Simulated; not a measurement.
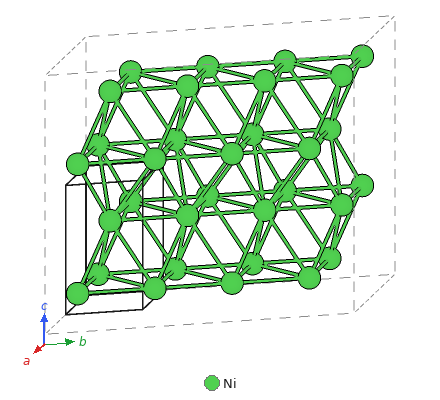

The structure; the drawing may span several cells.

Structure (in its standard cell), the end point of a relaxation at fixed volume with DFT r2SCAN, scalar-relativistic, plane waves, PAW; the starting structure was generated, so it need not be a known form of this composition:

```
CELL_PARAMETERS angstrom
2.43559 0.00000 0.00000
-1.21779 2.10928 0.00000
0.00000 0.00000 4.06573
ATOMIC_POSITIONS crystal
Ni 0.33333 0.66667 0.75000
Ni 0.66667 0.33333 0.25000
```

What does the kinematic electron diffraction pattern along [100] look like at 100 kV (B = 0.5 Å²)?

The spots form a rectangular net whose two shortest vectors correspond to d = 4.07 Å and 2.11 Å, 90.0° apart. They are 0 0 1 (itself extinct) and 0 1 0. The pattern has symmetry 2mm. A screw axis and a glide plane both extinguish reflections such as 0 0 1, 0 0 3, 0 0 5; reflections such as 0 3 -1, 0 3 1 are allowed by the space group but vanish because the atoms sit on special positions.

Strongest reflections with d > 0.80 Å, one of each family (|F|² from tabulated Gaussian fits of the electron scattering factors, times a small damping for the curvature of the Ewald sphere):

```tsv
hkl	d (Å)	I (strongest = 100)
0 0 2	2.033	100
0 1 1	1.872	64
0 1 0	2.109	27
0 1 3	1.140	21
0 0 4	1.016	20
0 2 1	1.021	15
```

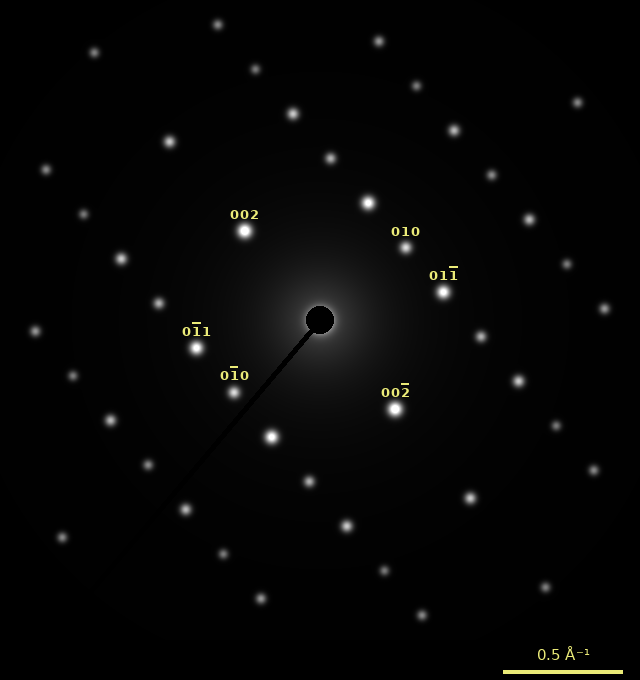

Calculated pattern, seen from the source side with [100] pointing towards the source.

The r2SCAN fixed-volume relaxation behind this (2 atoms in its input) took 66 s of wall time on 2 threads (processor not recorded). The program was a development build.
